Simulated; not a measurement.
## Two runs on AlN

System: AlN (F-43m, 2 atoms in the cell).
Method of run A: DFT, r2SCAN, all-electron PAW with datasets made for the crystal, scalar-relativistic, no spin polarisation.

Its volume is 0.55 times that of the source entry. Text and figures count atoms from 1; the logs count them from 0 in places.

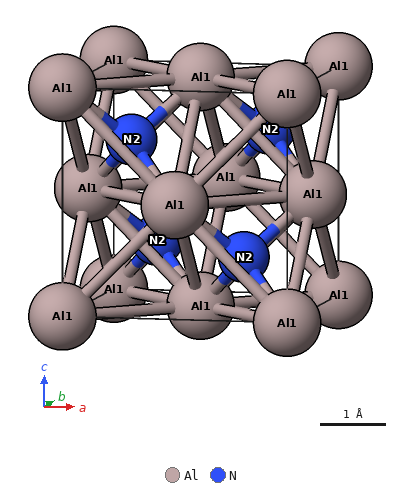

Figure 1. The input geometry (ball-and-stick view of the cell 4 times as large as that of the calculation, set on its symmetry axes, seen slightly off an axis; atoms are numbered from 1 in the order of the input). An atom can appear more than once, as a periodic image. Near neighbours in the periodic cell (some may lie outside the picture): Al has 12 Al at 2.53 Å and 4 N at 1.55 Å; N has 4 Al at 1.55 Å.

## The input, run A
```yaml
crystal:
  lattice:
    - [0.0, 1.7901195102, 1.7901195102]
    - [1.7901195102, 0.0, 1.7901195102]
    - [1.7901195102, 1.7901195102, 0.0]
  atoms:
    - { symbol: Al, position: [0.0, 0.0, 0.0] }
    - { symbol: "N", position: [0.25, 0.25, 0.25] }
kpoints:
  mp_grid: { grid: [15, 15, 15] }
scf:
  occupations: { method: fermi_dirac, width: 0.08 }
hamiltonian:
  xc: r2scan
  pseudopotentials: { kind: all_electron, datasets: crystal }
output:
  forces: true
  stress: true
  eigenvalues: true
```

Command:
```bash
dft run input.yaml --threads 1 --pin off --max-ram 2048MiB --backend cpu --events-out ev --progress --plain --runs-dir out
```

Hardware: 1 thread of Arm Neoverse V1, 24 GiB of memory available, shared host.

## Output, shortened to warnings, some set-up lines, iterations and results (run A)
```
Basis set: ecut = 680 eV, 459 PW (Γ), exchange–correlation on 90×90×90 points (27 copies of the dense FFT grid, shifted against one another)
Symmetry: 24 space group operations
k-points: 120 of 3375 (time reversal used)
Initial density: superposition of atomic densities (neutral atoms: chi_scale 0, normalization atom)
[...]
SCF iter   1: F=—  HF=-8100.912417 eV  |F-HF|=—  |Δ(HF+E_count)|=         —  Δρ=3.42e-1  dr2=1.11e1  dr2_τ=2.90e0  ethr=7.07e-2  ⟨swp⟩=2.0  Hψ=7743  notcnv=0
SCF iter   2: F=—  HF=-8097.561274 eV  |F-HF|=—  |Δ(HF+E_count)|=    3.35e0  Δρ=5.99e-2  dr2=1.29e-1  dr2_τ=6.59e-1  ethr=8.00e-4  ⟨swp⟩=3.0  Hψ=6675  notcnv=0  defer=39
SCF iter   3: F=—  HF=-8097.693625 eV  |F-HF|=—  |Δ(HF+E_count)|=   1.32e-1  Δρ=2.69e-2  dr2=3.00e-2  dr2_τ=2.38e-3  ethr=8.00e-4  ⟨swp⟩=3.2  Hψ=3208  notcnv=0  defer=28
SCF iter   4: F=—  HF=-8097.720852 eV  |F-HF|=—  |Δ(HF+E_count)|=   2.72e-2  Δρ=2.71e-3  dr2=2.10e-4  dr2_τ=2.98e-5  ethr=1.88e-4  ⟨swp⟩=3.2  Hψ=3736  notcnv=0  defer=7
SCF iter   5: F=—  HF=-8097.725324 eV  |F-HF|=—  |Δ(HF+E_count)|=   4.47e-3  Δρ=8.66e-4  dr2=8.54e-6  dr2_τ=1.65e-4  ethr=1.31e-6  ⟨swp⟩=3.0  Hψ=3826  notcnv=0  defer=1
SCF iter   6: F=—  HF=-8097.726561 eV  |F-HF|=—  |Δ(HF+E_count)|=   1.24e-3  Δρ=2.78e-4  dr2=1.41e-6  dr2_τ=9.16e-7  ethr=5.34e-8  ⟨swp⟩=3.0  Hψ=3970  notcnv=0  defer=1
SCF iter   7: F=—  HF=-8097.726570 eV  |F-HF|=—  |Δ(HF+E_count)|=   8.37e-6  Δρ=4.01e-5  dr2=7.48e-8  dr2_τ=1.73e-7  ethr=8.84e-9  ⟨swp⟩=3.0  Hψ=3360  notcnv=0  defer=1
SCF iter   8: F=-8097.726570 eV  HF=-8097.726570 eV  |F-HF|=4.24e-9  |Δ(HF+E_count)|=   6.33e-8  Δρ=1.38e-5  dr2=9.16e-9  dr2_τ=6.32e-9  ethr=4.67e-10  ⟨swp⟩=3.0  Hψ=2830  …
SCF 1 converged in 8 iterations: F = -8097.726568 eV  dr2 = 9.16e-9
  Residual-converged pass: ⟨swp⟩=3.0  Hψ=2776  notcnv=0  max |occ|·‖R‖ = 5.3e-6 eV (tolerance 5.3e-6 eV)  dr2=9.16e-9  dr2_τ=6.33e-9  dr2_onsite=8.86e-9  max |Δocc| = 2.2e-16
SCF converged after 8 iterations
Free energy (F): -8097.726568 eV
Harris-Foulkes:  -8097.726568 eV  (|F-HF|=4.24e-9)
Internal energy: -8097.726568 eV  (E = F + TS)
E sigma→0 (E₀):  -8097.726568 eV
Past the cutoff: the bands carry plane waves up to 2.50 times it, of which those up to 1.5 times it add -0.001038 eV an atom, each by itself; the spheres take 0.000203 eV an atom off the energy for waves past 2.50 times it
Past the cutoffs: a stress includes 0.0130 GPa for waves and charges beyond them, in addition to the slope of what the spheres take
In the spheres:  the bands' charges fall short by 6.0e-7 e at most (sound up to 1e-3)
Fermi energy:    19.665452 eV
--- Per-component energies (eV) ---
  E_band       = -341.479886
  E_kinetic    = 380.473151
  E_local      = -1413.760040  (includes V_loc(G=0)·N_el)
  E_nonlocal   = -292.621428
  E_hartree    = 597.242387
  E_xc         = -132.815813
  E_vxc        = -193.585983  (∫ρ·V_xc dr)
  E_paw        = -8279.946082  (= ΣΔE_a)
  E_vpaw       = -2596.511937  (= ΣTr[D̂ρ^β])
  E_vtau       = 12.809729  (kinetic-family band-sum trace: ∫τ·v_τ [+ j·A + Jᵃ·Aᵃ] dr)
  E_ewald      = -1523.531244
  E_smearing   = -0.000000  (= −TS)
  E_closure    = 2567.232500  (closes the sum)
  Σ components = -8097.726568   (vs F -8097.726568, Δ=9.09e-13)
  The terms above E_closure are by the made datasets' own strengths, without shells solved beside the bands.
--- Forces (eV/Å), atoms counted from 1 ---
  atom   1  Al     0.00000000    -0.00000000     0.00000000
  atom   2  N     -0.00000000     0.00000000    -0.00000000
  max |Σ_I F_I| component: 5.09e-16 eV/Å
--- Stress (GPa, compression-positive) ---
      384.244425       0.000000      -0.000000
        0.000000     384.244425       0.000000
        0.000000       0.000000     384.244425
  P = ⅓ Tr σ = 384.2444 GPa (3842.444 kbar)
```

The input of run B differs as follows (lines with − go, lines with + come):
```diff
-  pseudopotentials: { kind: all_electron, datasets: crystal }
+  pseudopotentials: { kind: paw, partial_waves: polarizable }
```

How does run B compare with run A?

The total energies belong to different models, so their difference says nothing on which is more stable or more accurate. The pressure goes from 384.24 to 380.20 GPa. The SCF takes 6 iterations against 8. The plane waves at Γ go from 459 to 283. On the same kind of shared host run B took about 0.11 times as long.

## Output, shortened to warnings, some set-up lines, iterations and results (run B)
```
Basis set: ecut = 500 eV, 283 PW (Γ), exchange–correlation on 80×80×80 points (64 copies of the dense FFT grid, shifted against one another)
Symmetry: 24 space group operations
k-points: 120 of 3375 (time reversal used)
Initial density: superposition of atomic densities (neutral atoms: chi_scale 0, normalization atom), corrected by the library's trained network
[...]
SCF iter   1: F=—  HF=-921.331855 eV  |F-HF|=—  |Δ(HF+E_count)|=         —  Δρ=2.03e-2  dr2=2.59e-2  dr2_τ=6.57e-1  ethr=1.77e-3  ⟨swp⟩=6.5  Hψ=8289  notcnv=0
SCF iter   2: F=—  HF=-921.482312 eV  |F-HF|=—  |Δ(HF+E_count)|=   1.50e-1  Δρ=1.06e-2  dr2=8.36e-3  dr2_τ=1.74e-3  ethr=3.24e-4  ⟨swp⟩=2.4  Hψ=2938  notcnv=0  defer=1
SCF iter   3: F=—  HF=-921.482994 eV  |F-HF|=—  |Δ(HF+E_count)|=   6.82e-4  Δρ=4.39e-3  dr2=9.92e-4  dr2_τ=2.08e-4  ethr=1.04e-4  ⟨swp⟩=3.1  Hψ=1893  notcnv=0
SCF iter   4: F=—  HF=-921.483200 eV  |F-HF|=—  |Δ(HF+E_count)|=   2.06e-4  Δρ=6.53e-4  dr2=3.62e-5  dr2_τ=3.24e-6  ethr=1.24e-5  ⟨swp⟩=2.4  Hψ=1488  notcnv=0
SCF iter   5: F=—  HF=-921.483194 eV  |F-HF|=—  |Δ(HF+E_count)|=   5.43e-6  Δρ=1.30e-4  dr2=8.80e-7  dr2_τ=1.02e-7  ethr=4.53e-7  ⟨swp⟩=2.6  Hψ=1387  notcnv=0
SCF iter   6: F=-921.483195 eV  HF=-921.483195 eV  |F-HF|=2.68e-10  |Δ(HF+E_count)|=   6.94e-7  Δρ=7.02e-6  dr2=4.65e-9  dr2_τ=4.18e-10  ethr=1.25e-9  ⟨swp⟩=7.3  Hψ=5743  …
SCF 1 converged in 6 iterations: F = -921.483195 eV  dr2 = 4.65e-9
SCF converged after 6 iterations
Free energy (F): -921.483195 eV
Harris-Foulkes:  -921.483195 eV  (|F-HF|=2.68e-10)
Internal energy: -921.483195 eV  (E = F + TS)
E sigma→0 (E₀):  -921.483195 eV
Fermi energy:    16.964735 eV
--- Per-component energies (eV) ---
  E_band       = 66.204357
  E_kinetic    = 195.527541
  E_local      = -167.308146  (includes V_loc(G=0)·N_el)
  E_nonlocal   = 65.240632
  E_hartree    = 63.497574
  E_xc         = -107.693192
  E_vxc        = -130.781924  (∫ρ·V_xc dr)
  E_paw        = -608.793712  (= ΣΔE_a)
  E_vpaw       = -30.163992  (= ΣTr[D̂ρ^β])
  E_aug_tail   = 0.000030  (compensation charges beyond the density's cutoff)
  E_vtau       = 6.696004  (kinetic-family band-sum trace: ∫τ·v_τ [+ j·A + Jᵃ·Aᵃ] dr)
  E_ewald      = -361.864250
  E_core_change = -0.089673  (= ΣΔE_core)
  E_smearing   = -0.000000  (= −TS)
  E_closure    = 0.000000  (closes the sum)
  Σ components = -921.483195   (vs F -921.483195, Δ=0.00e0)
--- Forces (eV/Å), atoms counted from 1 ---
  atom   1  Al     0.00000000    -0.00000000     0.00000000
  atom   2  N      0.00000000     0.00000000    -0.00000000
  max |Σ_I F_I| component: 6.37e-16 eV/Å
--- Stress (GPa, compression-positive) ---
      380.195620       0.000000      -0.000000
        0.000000     380.195620       0.000000
       -0.000000       0.000000     380.195620
  P = ⅓ Tr σ = 380.1956 GPa (3801.956 kbar)
```

## The two runs side by side

```csv
quantity,run A,run B
outcome,converged,converged
free energy per atom (eV),−4048.8633,−460.7416
gap on the mesh (eV),4.12,4.14
pressure (GPa),384.24,380.20
largest force (eV/Å),0.000,0.000
SCF iterations,8,6
irreducible k-points,120,120
plane waves at Γ,459,283
wall time (shared host),35 s,3.8 s
```

For run A: The cell is under a pressure of 384 GPa at this level, so it is not at its volume of zero pressure. For run B: The cell is under a pressure of 380 GPa at this level, so it is not at its volume of zero pressure.
